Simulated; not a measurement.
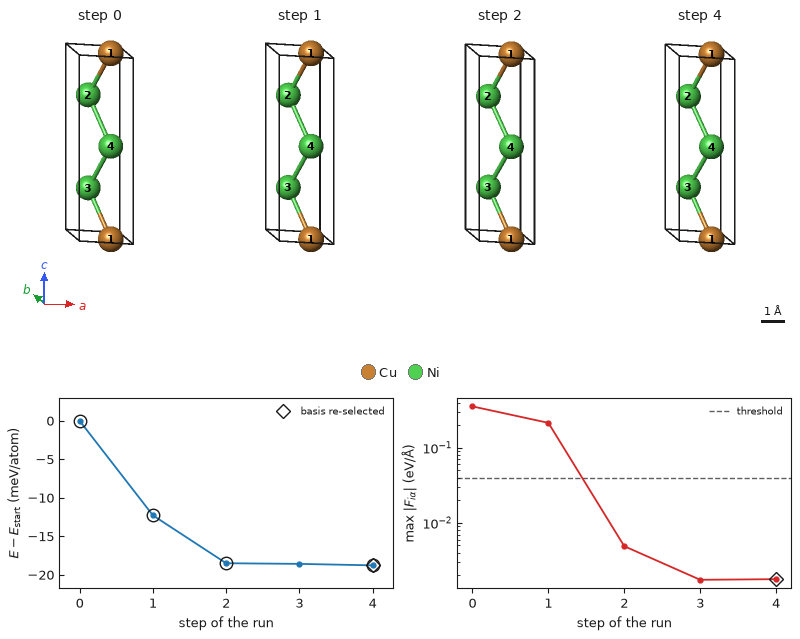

Frames of a relaxation of a crystal of CuNi3 (a generated structure, set up in P-6m2) (coarse preliminary run), marked on the history of the run. A ball-and-stick model of the cell of the calculation, seen slightly off an axis.

The calculation used an electronic-structure code, DFT PBE, scalar-relativistic, plane waves, PAW.

Input file:
```yaml
crystal:
  lattice:
    - [2.44298931, 0.0, 0.0]
    - [-1.22149465, 2.1156908, 0.0]
    - [0.0, 0.0, 8.30389054]
  atoms:
    - { symbol: Cu, position: [0.66666667, 0.33333333, 0.0] }
    - { symbol: Ni, position: [0.33333333, 0.66666667, 0.75], spin: -2.0 }
    - { symbol: Ni, position: [0.33333333, 0.66666667, 0.25], spin: 2.0 }
    - { symbol: Ni, position: [0.66666667, 0.33333333, 0.5], spin: 2.0 }
basis:
  ecutwfc: 420
kpoints:
  mp_grid: { grid: [12, 12, 2] }
hamiltonian:
  xc: pbe
scf:
  occupations: { method: gaussian, width: 0.1 }
  lower_state_search: "off"
output:
  forces: true
  stress: true
  eigenvalues: true
  populations: true
magnetization:
  spin_polarized: true
relax:
  adjacent_minimum: "off"
  f_tol: 0.04
  max_steps: 70
  cell: { stress_tol: 0.4 }
```

Run as
```bash
dft run input.yaml --threads 4 --pin off --max-ram 8192MiB --backend cpu --events-out ev --progress --plain --runs-dir out
```

> What happens along the run?

The largest moves relative to the cell, 0.038 Å, are those of Ni2 and Ni3. Ni2 goes along −c. Cu stays in place. The drawn cell changes as follows: a = b 2.443 → 2.499 Å (+2.3 %), c 8.304 → 8.259 Å (−0.5 %); the volume changes by +4.1 %. Near-neighbour distances that change, for instance: Ni2–Ni2 2.443 → 2.499 Å, Cu1–Cu1 2.443 → 2.499 Å, Cu1–Ni2 2.510 → 2.550 Å, Ni2–Ni4 2.510 → 2.488 Å. The space group stays P-6m2 (No. 187). After 3 accepted moves (4 points after the start) the energy has fallen by 18.8 meV per atom. The largest force component goes from 0.36 to 0.0018 eV/Å. Pressure: 8.05 GPa at the start and −0.05 GPa at the end. The SCF was repeated once at an unchanged geometry on a basis and grid sized afresh for the cell, which shifted the energy by 0.2 meV per atom at most. The program noted that the starting moments weren't kept. Cost: 52 s on 4 threads of Intel(R) Xeon(R) Processor @ 2.70GHz (shared host), peak memory 0.51 GiB. Energy changes below include the shifts from bases selected anew. From step 0 to 1: volume +1.8 %, energy −12.3 meV per atom. From step 1 to 2: Ni atoms move most (0.02 Å), volume +1.9 %, energy −6.2 meV per atom. From step 2 to 4: volume +0.3 %, energy −0.3 meV per atom.

```
step  E − E(0), meV/atom  largest force component, eV/Å  pressure, GPa  volume, Å³/atom                      note
   0                0.00                         0.3565           8.05           10.730                          
   1              -12.27                         0.2153           4.12           10.928                          
   2              -18.49                         0.0049           0.59           11.132                          
   3              -18.57                         0.0017          -0.03           11.170                          
   4              -18.76                         0.0018          -0.05           11.170  same geometry, new basis
```

Limits of the set-up: the k-point mesh may be coarse for a cell with partly filled bands.
